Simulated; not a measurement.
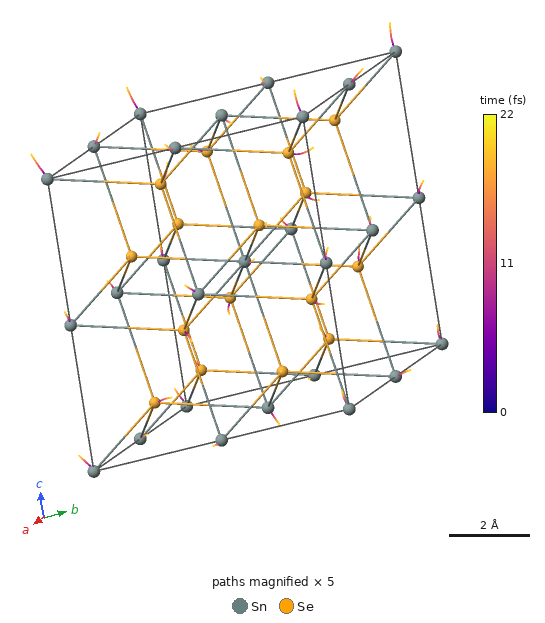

Molecular dynamics of a 24-atom cell of SnSe$_{2}$ (built on the fluorite type), of which 22 fs are on record. Lines trace each atom's path, coloured by time; spheres stand at the starting positions. The excursions are magnified 5 times. Seen slightly off an axis in the reduced simulation cell.

Method: DFT, PBE, plane waves, PAW. Set-up: plane-wave cutoff 420 eV; k-point mesh 2 × 2 × 2; Fermi-Dirac smearing 0.052 eV; Langevin thermostat and barostat (NPT); set temperature 600 K; time step 2 fs.

> What do the traces tell about the motion?

Root-mean-square distances from the starting positions over the second half, with the common drift of all atoms taken out: Se 0.07 Å, Sn 0.07 Å. The run lasts only 22 fs, too short to tell vibration from diffusion. The run was cut off by its time limit after 11 steps.

The run took about 30 core-minutes on a shared host.
